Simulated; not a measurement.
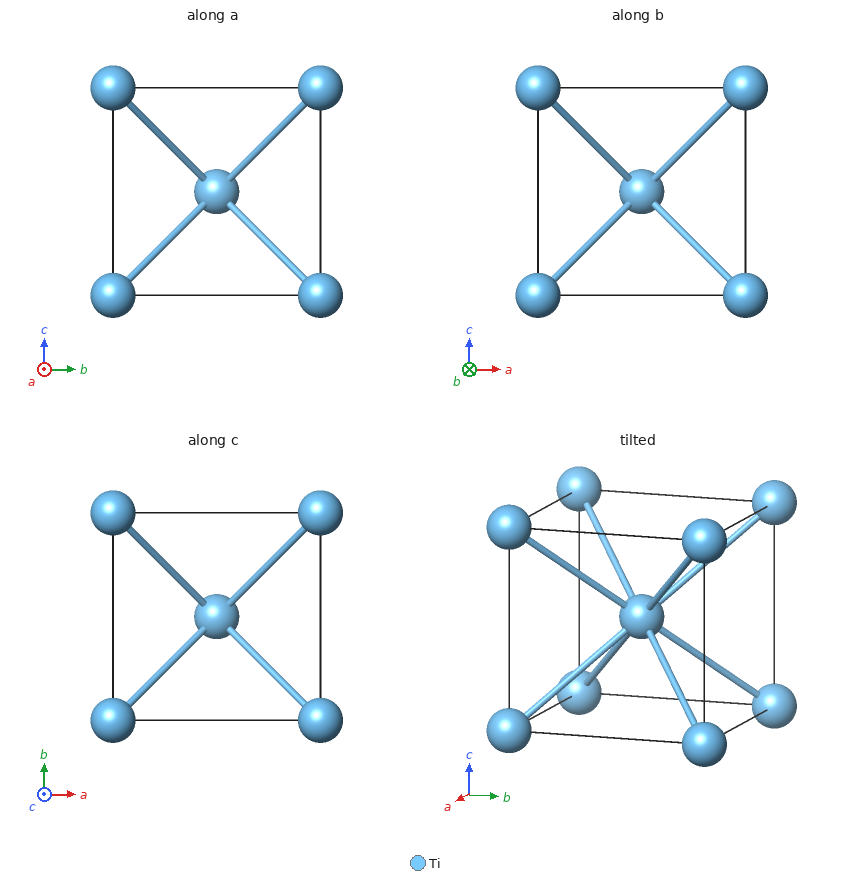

Drawn in the ball-and-stick manner and seen along the a axis, along the b axis, along the c axis and slightly off an axis. The conventional unit cell is drawn as a box.

Lattice parameters: a = 3.2537 Å, b = 3.2537 Å, c = 3.2537 Å, α = 90.000°, β = 90.000°, γ = 90.000°.

### Transcribe the picture into a CIF in P1 with every atom of the cell.

```cif
data_structure
_symmetry_space_group_name_H-M 'P 1'
_symmetry_Int_Tables_number 1
_cell_length_a 3.2537
_cell_length_b 3.2537
_cell_length_c 3.2537
_cell_angle_alpha 90.000
_cell_angle_beta 90.000
_cell_angle_gamma 90.000
_cell_volume 34.45
loop_
_atom_site_label
_atom_site_type_symbol
_atom_site_fract_x
_atom_site_fract_y
_atom_site_fract_z
_atom_site_occupancy
Ti1 Ti 0.0000 0.0000 0.0000 1
Ti2 Ti 0.5000 0.5000 0.5000 1
```

Origin of the cell: a structure type filled with this element by a generator (whether the element takes this form wasn't checked). Earlier steps of the study may have refined or changed the cell and positions. It was run through an electronic-structure code as a DFT input.

The HSE06 single point behind this took 42 s of wall time on 4 threads (processor not recorded). The program was a development build.
